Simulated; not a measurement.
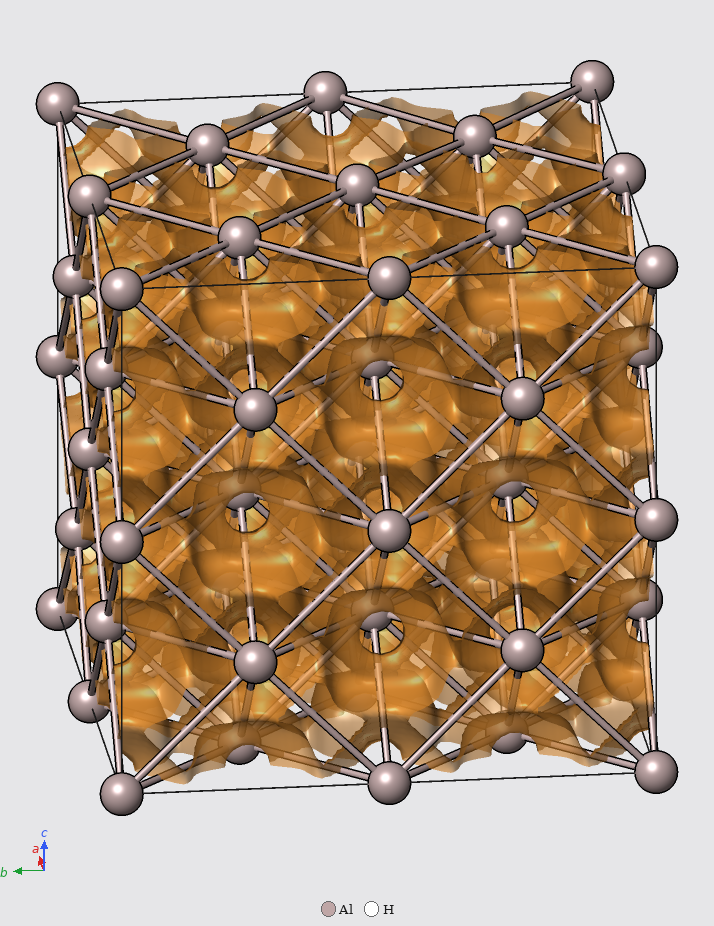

Figure. Al32H (cell with a defect). Isosurface of the ELF at 0.55 (orange), seen at an oblique angle. Only the valence region is drawn (cores and ρ < 0.01 e/Å³ removed). Sticks mark near contacts.

Computed without spin polarisation; PAW files of the earlier set (soft_1).

Method: DFT PBE, scalar-relativistic, plane waves, PAW.

```
Al H
1.0
     8.10000    0.00000    0.00000
     0.00000    8.10000    0.00000
     0.00000    0.00000    8.10000
Al H
32 1
Direct
  0.50038 0.00036 0.00037
  0.74988 0.24992 0.99433
  0.74988 0.99430 0.24990
  0.99968 0.00038 0.00038
  0.25005 0.25000 0.99870
  0.50039 0.49967 0.00038
  0.75000 0.75003 0.99871
  0.25005 0.99870 0.25000
  0.49436 0.24992 0.24990
  0.74987 0.50598 0.24989
  0.50039 0.00038 0.49968
  0.74987 0.24992 0.50603
  0.75000 0.99871 0.75004
  0.99968 0.49967 0.00036
  0.25002 0.75001 0.99916
  0.00609 0.24991 0.24989
  0.25003 0.50127 0.24999
  0.49870 0.75003 0.25000
  0.99969 0.00035 0.49968
  0.25003 0.24999 0.50126
  0.50038 0.49967 0.49967
  0.74999 0.75002 0.50126
  0.25002 0.99916 0.75002
  0.49870 0.25000 0.75004
  0.74999 0.50126 0.75002
  0.00125 0.75002 0.24999
  0.99971 0.49971 0.49971
  0.25003 0.75002 0.50088
  0.00125 0.24999 0.75002
  0.25003 0.50087 0.75002
  0.49917 0.75001 0.75002
  0.00088 0.75002 0.75003
  0.75401 0.25256 0.25330
```

> What do the ELF domains correspond to?

The ELF exceeds this value in one region around a hydrogen nucleus and one network that runs through the whole crystal, counted in one cell of 33 atoms. Regions shared between cells count once.

Values along some short contacts:
Al–H (2.04 Å): the ELF climbs to about 1 towards the hydrogen. Al–Al (2.84 Å): the ELF peaks at about 0.65 between the atoms.

Cost: the PBE relaxation behind this (33 atoms in its input) needed 75 s (wall time) on 4 threads of Arm Neoverse N1, with a peak memory of 1.4 GiB. The command was `dft run input.yaml --threads 4 --pin off --max-ram 10240MiB --backend cpu --events-out ev --progress --plain --runs-dir out`. The host was shared with other jobs. The program was a development build.
